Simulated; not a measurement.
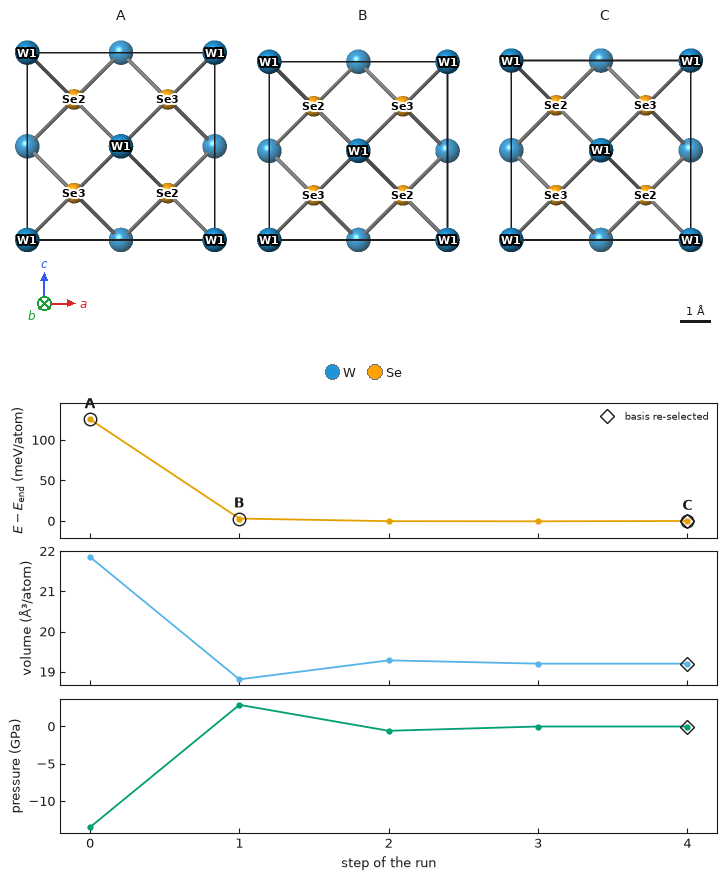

Frames of a relaxation of a crystal of WSe₂ (built on the CaF2-225 type type), marked on the history of the run. Style: ball-and-stick. Shown: the conventional cell (4 times the calculation's cell), along the b axis. Lengths and directions refer to the drawn axes.

Level of theory: DFT, PBEsol, plane waves, PAW.

The input:
```yaml
crystal:
  lattice:
    - [0.0, 3.20043511, 3.20043511]
    - [3.20043511, 0.0, 3.20043511]
    - [3.20043511, 3.20043511, 0.0]
  atoms:
    - { symbol: W, position: [0.0, 0.0, 0.0] }
    - { symbol: Se, position: [0.75, 0.75, 0.75] }
    - { symbol: Se, position: [0.25, 0.25, 0.25] }
kpoints:
  mp_grid: { grid: [6, 6, 6] }
hamiltonian:
  xc: pbesol
scf:
  occupations: { method: fermi_dirac, width: 0.03 }
relax:
  f_tol: 0.01
  cell: {}
  max_steps: 120
```

Command:
```bash
dft run input.yaml --threads 2 --pin off --max-ram 2211MiB --backend cpu --events-out ev --progress --plain --runs-dir out
```

### Describe the path.

The atoms keep their places relative to the cell (all moves are under 0.005 Å). Cell: a = b = c 6.401 → 6.131 Å (−4.2 %). Volume −12.1 %. Near-neighbour distances that change, for instance: W1–Se2 2.772 → 2.655 Å. The space group stays Fm-3m (No. 225). The energy falls by 125 meV per atom in 3 accepted moves (4 points after the start). All forces vanish by symmetry, so only the cell relaxes. Pressure: −13.49 GPa at the start and −0.02 GPa at the end. The SCF was repeated once at an unchanged geometry on a basis and grid sized afresh for the cell, which shifted the energy by 0.4 meV per atom at most. Energy changes below include the shifts from bases selected anew. From step 0 to 1: volume −13.9 %, energy −122 meV per atom. From step 1 to 4: volume +2.1 %, energy −3.0 meV per atom.

Cost: the PBEsol relaxation behind this (3 atoms in its input) needed 7.3 s on 2 threads of Arm Neoverse N1, with a peak memory of 0.35 GiB. The host was shared with other jobs. The program was a development build.
